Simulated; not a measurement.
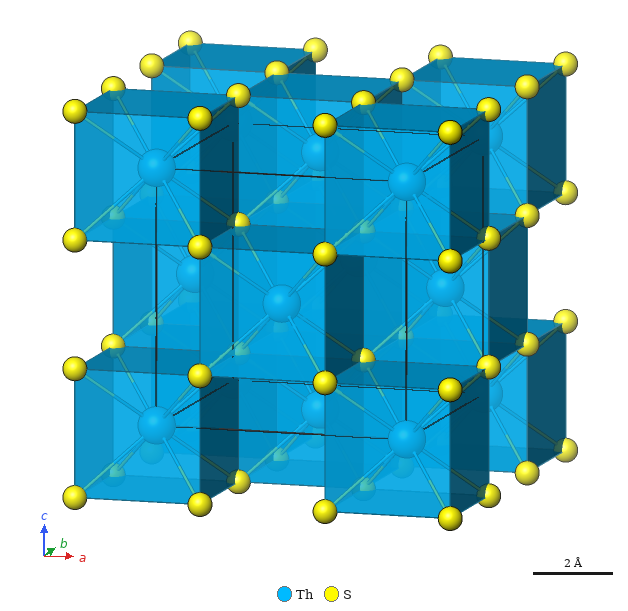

Polyhedral drawing of the structure, looking slightly off an axis. Atoms at the boundary of the conventional unit cell (the box) are drawn once for each face, edge or corner they touch. Some atoms of the next cells are drawn as well.

ThS2, space group Fm-3m (No. 225), a = 6.68 Å, b = 6.68 Å, c = 6.68 Å, α = 90.00°, β = 90.00°, γ = 90.00°.

All computed values are from DFT PBE, scalar-relativistic, plane waves, PAW. Settings: a cutoff energy of 420 eV, k-points about 0.27 Å⁻¹ apart, Gaussian smearing of 0.05 eV, no spin polarisation.

Is it conducting or gapped at this level?

A semiconductor at this level, with a gap of 2.60 eV on the k-mesh (the true edges may lie between mesh points, so the gap can be somewhat smaller).

What pressure does the calculation give for this cell?

The computed pressure is 0.0 GPa, close to zero.

The structure was taken from a structure type filled with these elements by a generator (whether the compound takes this form wasn't checked). Earlier steps of the study may have refined or changed the cell and positions. An electronic-structure calculation with the program was run on it.

Cost: a run of the PBE single point behind this (3 atoms in its input) needed 0.54 s (wall time) on 2 threads of Intel Xeon 6975P-C (Granite Rapids), with a peak memory of 0.39 GiB. The command was `dft run input.yaml --threads 2 --pin off --max-ram 3072MiB --backend cpu --events-out ev --progress --plain --runs-dir out`. The host was shared, and the program was a development build.
